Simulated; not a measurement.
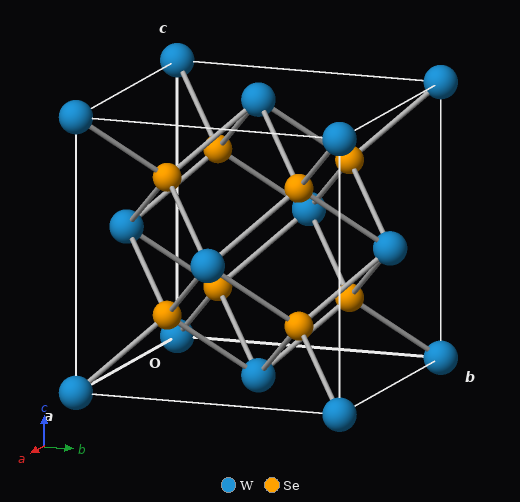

One unit cell is drawn above. Crystal: WSe2, coordinates from a relaxation with DFT, r2SCAN, plane waves, PAW; the starting structure was generated, so it need not be a known form of this composition. Geometry calculated from the standardised cell; symmetry tolerance 0.002 Å.

```
W Se
1.0
     6.18497    0.00000    0.00000
     0.00000    6.18497    0.00000
     0.00000    0.00000    6.18497
W Se
4 8
Direct
  0.00000 0.00000 0.00000
  0.00000 0.50000 0.50000
  0.50000 0.00000 0.50000
  0.50000 0.50000 0.00000
  0.25000 0.75000 0.75000
  0.25000 0.25000 0.75000
  0.25000 0.25000 0.25000
  0.25000 0.75000 0.25000
  0.75000 0.75000 0.25000
  0.75000 0.25000 0.25000
  0.75000 0.25000 0.75000
  0.75000 0.75000 0.75000
```

> What is its point group?

m-3m (Oh), order 48, cubic system: three fourfold axes, four threefold axes, six twofold axes, nine mirror planes, an inversion centre.

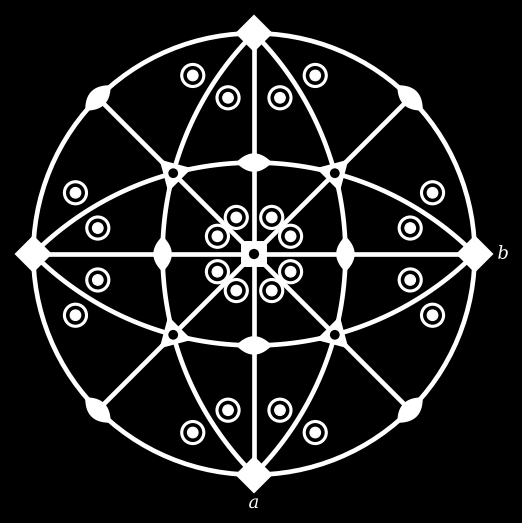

Stereographic projection: filled dots lie in the upper hemisphere, open rings in the lower; heavy lines are mirror planes (a heavy rim: a mirror in the plane of the page); lens, triangle, square and hexagon are 2-, 3-, 4- and 6-fold axes, a lens in an open square is −4, a triangle in an open hexagon −6; thin dashed diameters join the ends of axes that lie in the page; a small open circle marks inversion. The poles are one general form. The c axis points at the viewer.

> What does this class allow?

Class m-3m is centrosymmetric, so neither piezoelectric nor pyroelectric; it is not chiral. Its Laue class is m-3m.

Time and hardware: the r2SCAN relaxation behind this (3 atoms in its input) needed 9.3 s of wall time on 2 threads (processor not recorded). The program was a development build.
